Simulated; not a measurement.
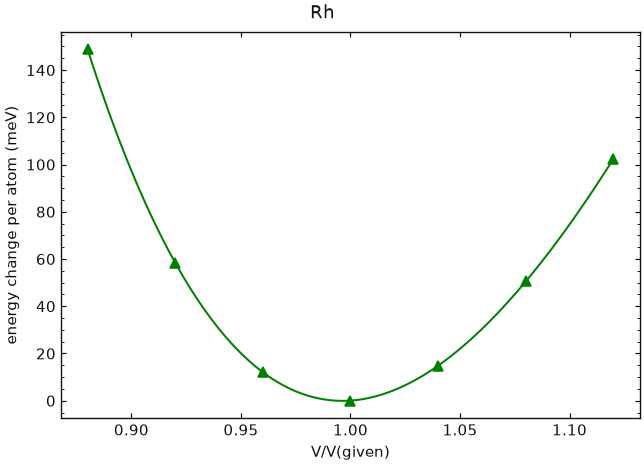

The picture above shows the energy change per atom against V/V(given) for Rh, space group Fd-3m (No. 227).

Starting cell:
```xyz
2
Lattice="0.0000 2.7586 2.7586 2.7586 0.0000 2.7586 2.7586 2.7586 0.0000" Properties=species:S:1:pos:R:3 pbc="T T T"
Rh    0.6896    0.6896    0.6896
Rh    4.8275    4.8275    4.8275
```

Calculation: plane-wave DFT, scalar-relativistic PAW made under PBE with cores redone for the functional, no dispersion; the given relaxed cell is scaled uniformly, energy at zero smearing counts from the unscaled cell, pressure at the given Fermi-Dirac smearing is positive in compression. Level: PBE, no spin polarisation.

| setting | value |
| --- | --- |
| wave cutoff | 420 eV |
| smearing width | 0.1 eV |
| k mesh | 11×11×11 |

V(given) is 20.99 Å³/atom.

This calculation gives: equilibrium volume 20.91 Å³/atom and bulk modulus 130 GPa.

Now the level changes from PBE to r2SCAN, each curve being scaled from that level's own relaxed cell. The second calculation uses wave cutoff 500 eV. What happens?

The equilibrium volume falls from 20.91 to 20.33 Å³/atom (−2.8 %) and the bulk modulus rises from 130 to 145 GPa (+12 %).

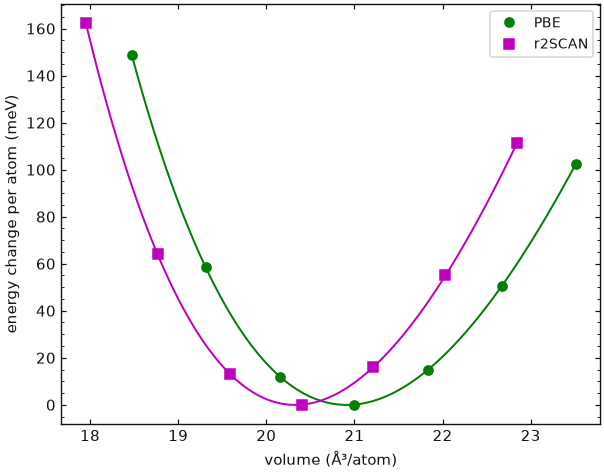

The two results together.

V0 and the bulk modulus come from third-order Birch–Murnaghan fits.

Wall-clock times with 2 atoms in the input: PBE equation of state (7 runs), 2.5 to 5 s each; r2SCAN equation of state (7 runs), 6 to 9.7 s each. They ran on one thread of Intel Xeon Platinum 8259CL (Skylake/Cascade Lake). Each time covers all that its run computed. The hosts were shared, so the times are rough. The program was a development build.
